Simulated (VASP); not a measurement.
Consider Tl2S.

```
S Tl
1.0
     7.32773    0.00000    0.00000
     0.00000    7.32773    0.00000
     0.00000    0.00000    7.32773
S Tl
4 8
Direct
  0.00000 0.00000 0.00000
  0.50000 0.50000 0.00000
  0.50000 0.00000 0.50000
  0.00000 0.50000 0.50000
  0.25000 0.25000 0.25000
  0.75000 0.75000 0.25000
  0.75000 0.25000 0.75000
  0.25000 0.75000 0.75000
  0.75000 0.25000 0.25000
  0.25000 0.75000 0.25000
  0.25000 0.25000 0.75000
  0.75000 0.75000 0.75000
```

Space group Fm-3m; a generated structure, not necessarily the stable one; computed pressure about −3 GPa in this cell.

All numbers below come from Kohn-Sham DFT of a periodic cell, LDA, VASP PAW LDA potentials, recommended (VASP 6.6.1).

Question: What can the converged valence pseudo-density and electron localisation function tell about the bonding?

Answer: Tl–S (3.17 Å): ρ at the midpoint is about 0.15 e/Å³; the ELF is about 0.20 at the midpoint: no shared electron pair shows on this line.

Question: Does the calculation make it a metal, or give it a gap?

Answer: It is gapped, with a Kohn–Sham gap of 0.45 eV on the k-point mesh (the band edges may lie off the mesh, which would make the gap smaller).

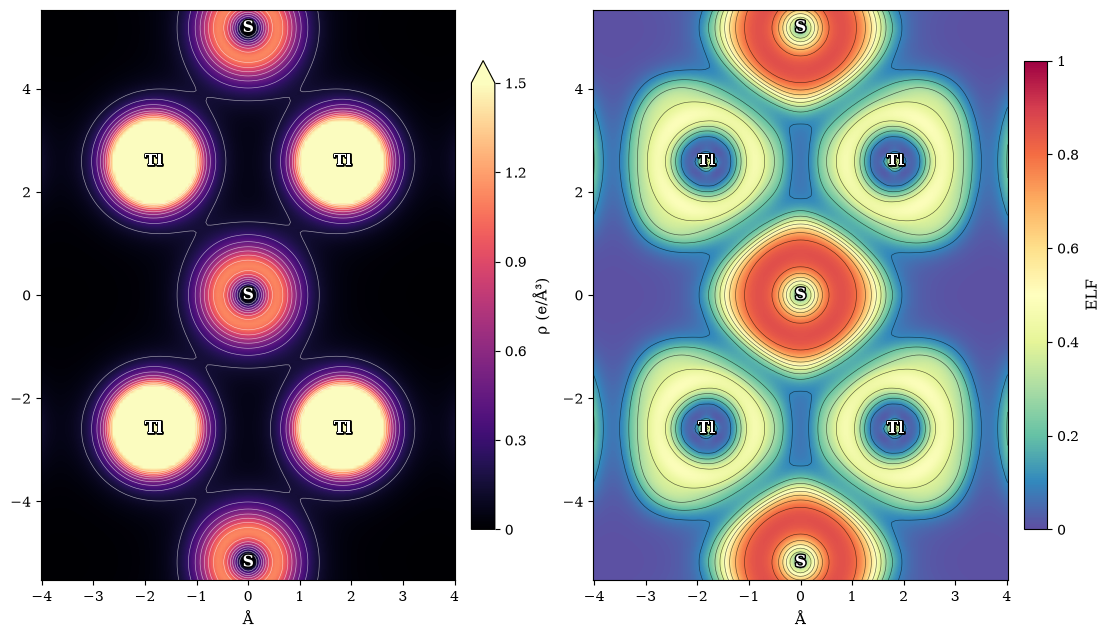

Computed valence pseudo-density and electron localisation function on the (101) plane of the conventional cell, in this order. 

The LDA single point behind this (3 atoms in its input) took 8.8 s of wall time on one MPI rank of Intel Xeon 6975P-C (Granite Rapids). The command was `mpirun -np 1 vasp_std > vasp.out`. The host was shared, so the time is rough.
